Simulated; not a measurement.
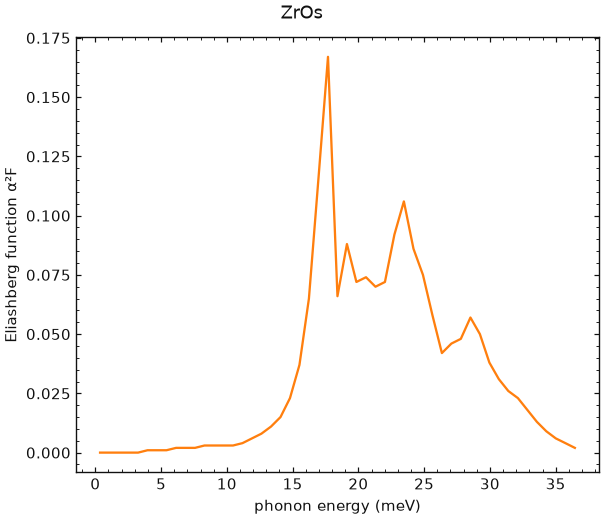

Plotted: Eliashberg function α²F against phonon energy for ZrOs, space group Pm-3m (No. 221) (cell built by us, not taken from a database).

Cell as given: a = 3.246 Å, b = 3.246 Å, c = 3.246 Å, α = 90.00°, β = 90.00°, γ = 90.00°; 2 atoms.

Calculation: plane-wave density functional theory, PAW datasets, Methfessel-Paxton smearing 0.2 eV: Eliashberg function alpha2F from a displaced supercell, averaged over each step of the axis. Level: PBEsol, no spin polarisation.

```csv
setting,value
PAW set,soft_2
wave cutoff,420 eV
k mesh,10×10×10
supercell,"(2, 2, 2)"
fine mesh,20×20×20
```

Q: Where are the peaks of the Eliashberg function, and where does it end?

A: The strongest peak lies near 17.7 meV, with others near 19.1, 23.5 and 28.5 meV; the spectrum ends near 36.8 meV.

Caveats: no spin-orbit coupling, which matters for these elements; not converged in the fine mesh; small supercell, couplings not converged in it.

The PBEsol phonon run behind this took 16 s of wall time on 8 threads of Intel Xeon 6975P-C (Granite Rapids), with a peak memory of 2.3 GiB. The host was shared, so the time is rough. The program was a development build.
